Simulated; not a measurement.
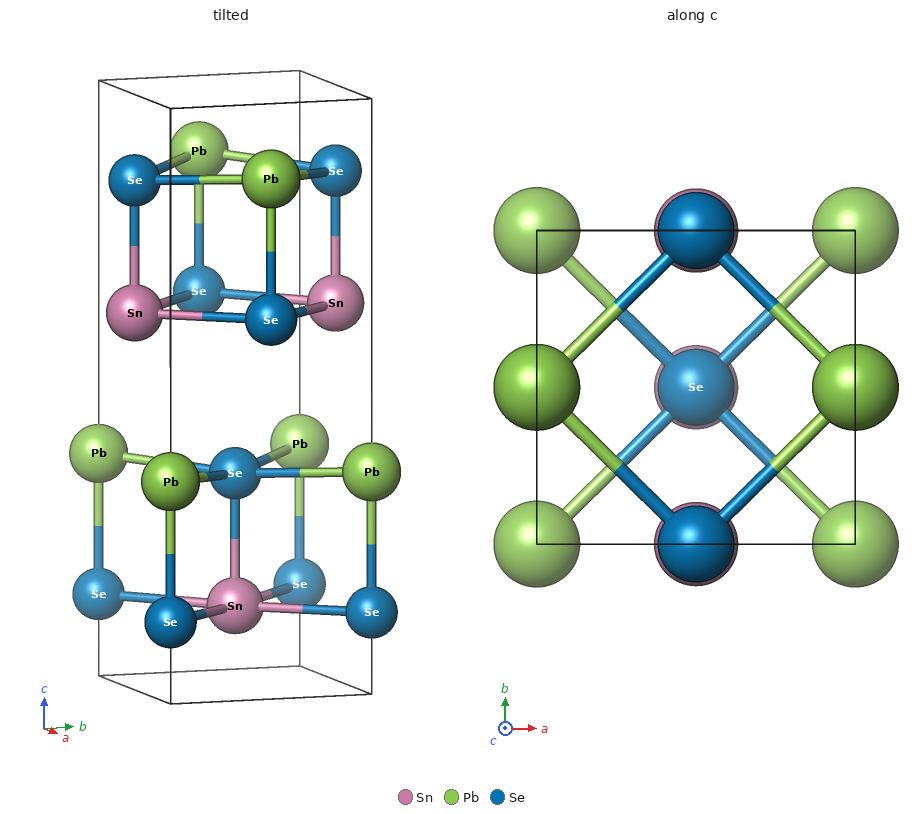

We look at a ball-and-stick model of the crystal slightly off an axis and along the c axis. The conventional unit cell is drawn as a box. Cell: a = 4.39 Å, b = 4.32 Å, c = 12.18 Å, α = 90.00°, β = 90.00°, γ = 90.00°.

Source of the structure: a structure type filled with these elements by a generator (whether the compound takes this form wasn't checked). Earlier steps of the study, as a rule a relaxation of our own, may have changed the cell and positions, so they can lie some per cent off the listed ones. The program was used for an electronic-structure calculation on it.

What can be read from this drawing?

This is SnPbSe2. Space group: Amm2 (No. 38). Lattice: base-centred orthorhombic. One cell contains 2 Sn, 2 Pb, 4 Se, 8 atoms in all. About every Sn there are five Se in a distorted square pyramidal arrangement at about 2.7 to 3.1 Å. Pb is coordinated by five Se in a distorted square pyramidal arrangement at about 2.9 to 3.1 Å. Se takes two kinds of site: 2a with four Sn and one Pb in a distorted square pyramidal arrangement (about 3.1 Å to Sn, 2.9 Å to Pb); 2b with four Pb and one Sn in a distorted square pyramidal arrangement (about 3.1 Å to Pb, 2.7 Å to Sn). The contacts within bonding distance build SnPbSe2 layers parallel to (001).

Run with DFT PBE, scalar-relativistic, plane waves, PAW and these settings: a cutoff energy of 420 eV, k-points about 0.18 Å⁻¹ apart, Gaussian smearing of 0.02 eV, no spin polarisation.

Classify it as metallic or gapped, with the value.

A semiconductor at this level, with a gap of 0.52 eV, indirect.

Predict the Bader charges.

Sn +0.83 e; Pb +0.87 e; Se -0.85 e.

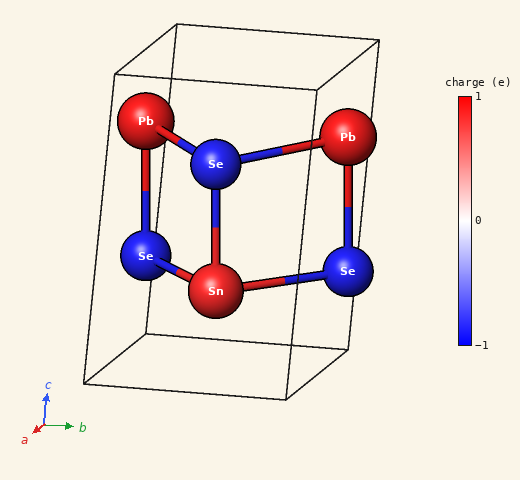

The atoms coloured by those charges. The run's cell of 4 atoms is drawn in a reduced setting, so axes and origin can differ from the first picture.

Is the structure relaxed at this level of theory?

Yes. All forces vanish to within 0.01 eV/Å. The pressure is 0.0 GPa, close to zero.

Cost: the PBE single point behind this (4 atoms in its input) took 5.7 min (wall time) on one thread of Arm Neoverse V1, with a peak memory of 1.3 GiB. The command was `dft run input.yaml --threads 1 --pin off --max-ram 3072MiB --backend cpu --events-out ev --progress --plain --runs-dir out`. The host was shared with other jobs. The program was a development build.
